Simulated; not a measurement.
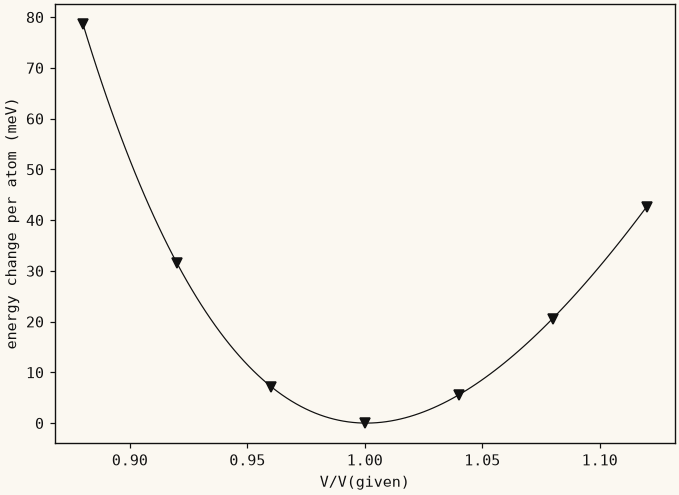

Plotted: energy change per atom against V/V(given) for Mn, space group Fd-3m (No. 227).

Starting cell:
```yaml
crystal:
  lattice:
    - [0.00000, 2.48764, 2.48764]
    - [2.48764, 0.00000, 2.48764]
    - [2.48764, 2.48764, 0.00000]
  atoms:
    - { symbol: Mn, position: [0.12500, 0.12500, 0.12500] }
    - { symbol: Mn, position: [0.87500, 0.87500, 0.87500] }
```

Method: plane-wave DFT, scalar-relativistic PAW made under PBE with cores redone for the functional, no dispersion; the given relaxed cell is scaled uniformly, energy at zero smearing counts from the unscaled cell, pressure at the given Fermi-Dirac smearing is positive in compression. Level: PBEsol, spin-polarised. The state reached is antiferromagnetic.

wave cutoff 420 eV; smearing width 0.05 eV; k mesh 12×12×12.

V(given) is 15.39 Å³/atom.

From this curve and the settings, what does the calculation give for the pressure and largest site moment at the same points?

The pressure falls from 15.50 GPa at V/V(given) 0.88 to −6.46 GPa at 1.12, and changes sign near 1.00. The largest site moment rises from 0.65 μB at V/V(given) 0.88 to 2.12 μB at 1.12.

| V/V(given) | pressure (GPa) | largest site moment (μB) |
| --- | --- | --- |
| 0.88 | 15.50 | 0.65 |
| 0.92 | 8.90 | 1.00 |
| 0.96 | 3.82 | 1.27 |
| 1.00 | 0.02 | 1.52 |
| 1.04 | −2.81 | 1.74 |
| 1.08 | −4.91 | 1.94 |
| 1.12 | −6.46 | 2.12 |

Caveats: search for a lower magnetic state is off.

Time and hardware: 7 timed runs behind this (PBEsol equation of state; inputs of 2 atoms) took 26 to 41 s of wall time each (median 33 s), on 2 threads (processor not recorded). The program was a development build.
